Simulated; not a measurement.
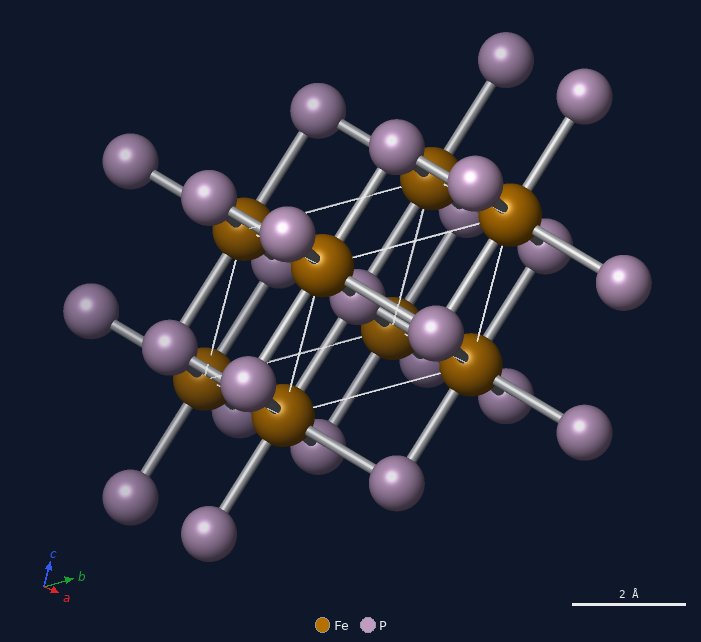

An orthographic ball-and-stick view of the structure, slightly off an axis. The lines enclose the simulation cell; boundary atoms appear with their images. The bonded neighbours beyond the faces are included.

Level of theory and settings: DFT, PAW plane waves, PBE, E_cut = 420 eV, k-grid 8×8×8, Fermi-Dirac smearing of 0.1 eV, collinear spins. The state is ferromagnetic. The pressure of the cell is -13 GPa.

> What net charge does each kind of atom have (Bader)?

Fe +0.68 e; P -0.68 e.

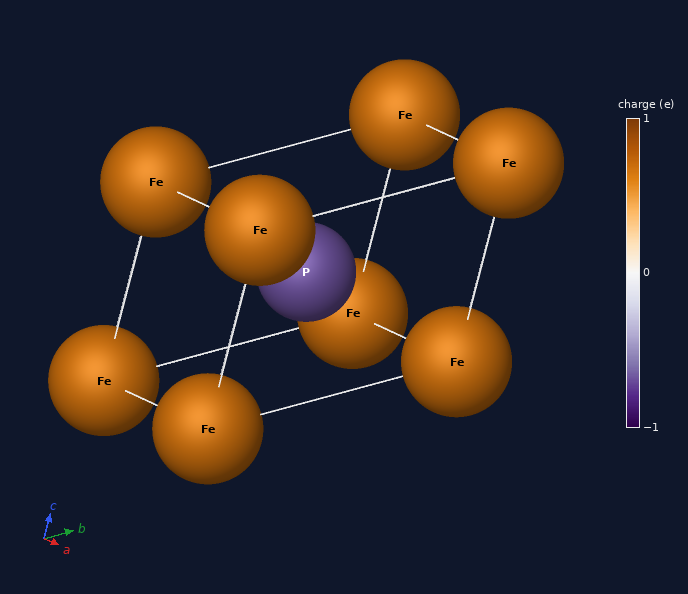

The atoms coloured by those charges.

It goes back to a generated cell, made by putting these elements into a known structure type (the compound may or may not exist in this form). The atoms were relaxed in a fixed cell with the program, DFT, PAW plane waves, PBE.

At this level of theory the cell isn't at rest (stretched, at -13 GPa), so its distances can differ from those at equilibrium, the more so the softer the solid, and its magnetic state may change on relaxation.

Cost: the run behind this (2 atoms in its input) took 7.9 s on 2 threads of Intel Xeon 6975P-C (Granite Rapids). The command was `dft run input.yaml --threads 2 --pin off --max-ram 4096MiB --backend cpu --events-out ev --progress --plain --runs-dir out`. The host was shared, so the time is rough. The program was a development build.
